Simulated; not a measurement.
System: Sb.

Input file:

```
crystal:
  lattice:
    - [0.0, 3.4741300437, 3.4741300437]
    - [3.4741300437, 0.0, 3.4741300437]
    - [3.4741300437, 3.4741300437, 0.0]
  atoms:
    - { symbol: Sb, position: [0.125, 0.125, 0.125] }
    - { symbol: Sb, position: [0.875, 0.875, 0.875] }
hamiltonian:
  xc: r2scan
  pseudopotentials:
    kind: paw
    paw:
      Sb: "pseudopotentials/Sb.paw"
basis:
  ecutwfc: 500
  fft_grid_basis: typed
kpoints:
  mp_grid: { grid: [4, 4, 4], shift: [0, 0, 0] }
magnetization:
  spin_polarized: false
scf:
  occupations: { method: fermi_dirac, width: 0.1 }
output:
  write_density: true
  write_potential: true
  elf: true
  volumetric_format: npy
```

Launched as:

```sh
dft run input.yaml --threads 4 --pin off --max-ram 8192MiB --backend cpu --events-out ev --progress --plain --runs-dir out
```

Below, planes, directions and counts refer to the conventional cell (a = 6.95 Å, b = 6.95 Å, c = 6.95 Å, α = 90.00°, β = 90.00°, γ = 90.00°).

Space group Fd-3m; set up as Sb, diamond; a generated structure, not necessarily the stable one.

These are results of DFT, r2SCAN, plane waves (500 eV) with PAW, scalar-relativistic, not measurements.

What can the converged valence pseudo-density and electron localisation function tell about the bonding?

Sb–Sb (3.01 Å): ρ at the midpoint is about 0.3 e/Å³; the ELF peaks at about 0.60 between the atoms.

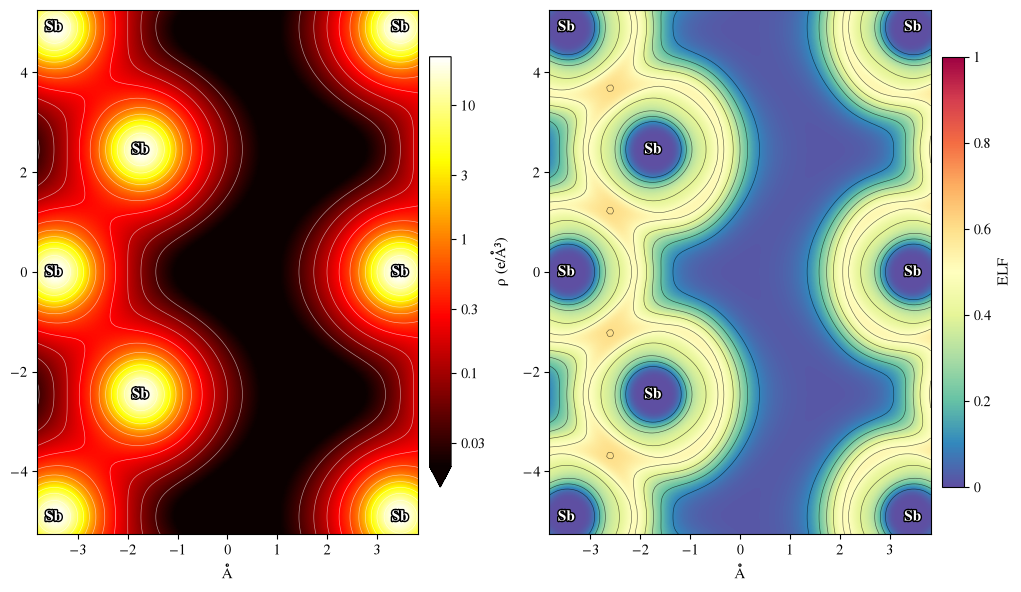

Computed valence pseudo-density and electron localisation function on the (011) plane of the conventional cell, in this order. 

In a PAW calculation such maps are meaningful between the atoms, not at the nuclei.

Cost: the run behind this (2 atoms in its input) took 0.73 s of wall time on 4 threads of Arm Neoverse V2, with a peak memory of 0.45 GiB. The host was shared with other jobs. The program was a development build.
